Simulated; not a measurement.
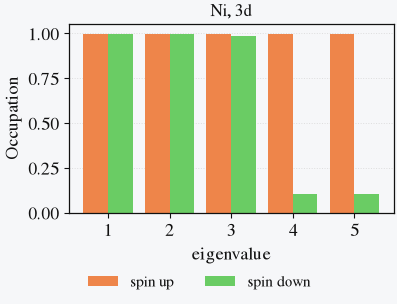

Eigenvalues of the local occupation matrix of the d shell (Löwdin-orthogonalised atomic projectors). System: NiO, space group F-43m (No. 216), 2 atoms in the cell, zincblende type. DFT PBE+U, scalar-relativistic, plane waves, PAW, Ueff = 6.2 eV on Ni d, spin-polarised, 10×10×10 k mesh.

Counting eigenvalues over 0.6 as filled, Ni has 8 filled d states (d⁸), 5 up and 3 down; the eigenvalues sum to 8.2. The small eigenvalues come from mixing with neighbours' orbitals.

The structure was built from a prototype or by substitution, so it need not be a known phase. The cell is at 11 GPa in this functional. Open shells can settle in several states, and this one need not be the lowest.

Run time: the PBE+U single point behind this (2 atoms in its input) needed 11 s (wall time) on 2 threads of Arm Neoverse V2, with a peak memory of 0.52 GiB. The host was shared, so the time is rough. The program was a development build.
